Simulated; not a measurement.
Given this structure, the input geometry of an electronic-structure calculation (not necessarily at equilibrium); the starting structure was generated, so it need not be a known form of this composition, written in its standard cell:

Space group Fm-3m (No. 225). a = 4.924 Å, b = 4.924 Å, c = 4.924 Å, α = 90.00°, β = 90.00°, γ = 90.00°
```tsv
atom	site	symmetry	x	y	z
Tl	4a	m-3m	0.0000	0.0000	0.0000
```

What does the kinematic electron diffraction pattern along [211] look like at 200 kV (B = 0.5 Å²)?

The spots form a rectangular net whose two shortest vectors correspond to d = 2.84 Å and 1.74 Å, 90.0° apart. They are -1 1 1 and 0 -2 2. The pattern has symmetry 2mm. The lattice centring (F) removes all reflections that break h + k = 2n, h + l = 2n.

Strongest reflections with d > 0.80 Å, one of each family (|F|² from tabulated Gaussian fits of the electron scattering factors, times a small damping for the curvature of the Ewald sphere):

| hkl | d (Å) | I (strongest = 100) |
| --- | --- | --- |
| 1 -1 -1 | 2.843 | 100 |
| 0 2 -2 | 1.741 | 47 |
| 1 1 -3 | 1.485 | 34 |
| 2 -2 -2 | 1.421 | 31 |
| 2 0 -4 | 1.101 | 16 |
| 3 -3 -3 | 0.948 | 11 |

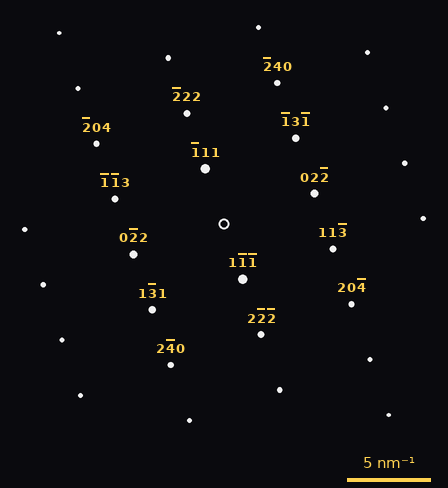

Calculated pattern, seen from the source side with [211] pointing towards the source.

Time and hardware: the r2SCAN single point behind this took 10 s (wall time) on 2 threads (processor not recorded). The program was a development build.
